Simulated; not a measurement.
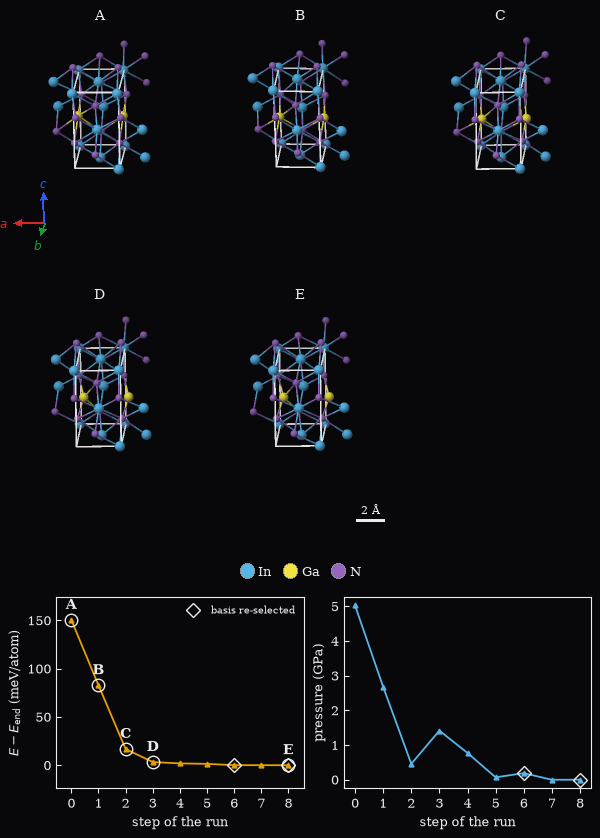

Frames of a relaxation of a crystal of In3GaN4 (a generated structure, set up in P1) (coarse preliminary run), marked on the history of the run. A ball-and-stick model of the cell of the calculation, seen from a free direction.

The calculation used DFT PBE, scalar-relativistic, plane waves, PAW. Set-up: plane-wave cutoff 420 eV; k-point mesh 6 × 4 × 4; occupations gaussian; smearing width 0.2 eV; no spin polarisation; cell and atoms relaxed; force threshold 0.025 eV/Å; at most 60 steps.

**Describe the path.**

The largest move relative to the cell is that of the Ga atom, 0.44 Å roughly along [−3 0 −1]. Largest moves by element: Ga 0.44 Å, N 0.35 Å, In 0.14 Å. The volume changes by +2.6 %, with a 3.342 → 3.382 Å (+1.2 %), b 5.605 → 5.602 Å (0.0 %), c 5.594 → 5.603 Å (+0.1 %), α 108.9° → 106.9°, β 88.8° → 90.0°, γ 87.9° → 90.0°. Some distances before and after: Ga–N 2.336 → 2.950 Å, In–N 2.045 → 2.450 Å, Ga–N 2.387 → 2.034 Å, Ga–N 2.350 → 2.060 Å. Among the angles between lasting bonds that change: N–Ga–N 92.1° → 120.0°, N–Ga–N 175.2° → 153.2°, In–N–Ga 84.8° → 105.9°. The space group (tolerance 0.01 Å) goes from P1 (No. 1) to Cmm2 (No. 35). Over 6 accepted moves (8 points after the start) the energy falls by 150 meV per atom. The largest force component goes from 2.1 to 0.0069 eV/Å. The pressure goes from 5.03 to 0.00 GPa. The SCF was repeated twice at an unchanged geometry on a basis and grid sized afresh for the cell, which shifted the energy by 1.3 meV per atom at most. The run took 110 s on 1 thread of Intel(R) Xeon(R) 6975P-C (Granite Rapids), on a shared host, peak memory 0.53 GiB. Energy changes below include the shifts from bases selected anew. From step 0 to 1: the Ga atom moves most (0.20 Å), volume +0.2 %, energy −67.7 meV per atom. From step 1 to 2: an N atom moves most (0.20 Å), energy −66.0 meV per atom. From step 2 to 3: the Ga atom moves most (0.17 Å), volume +0.9 %, energy −13.5 meV per atom. From step 3 to 8: an N atom moves most (0.03 Å), volume +1.4 %, energy −3.3 meV per atom.
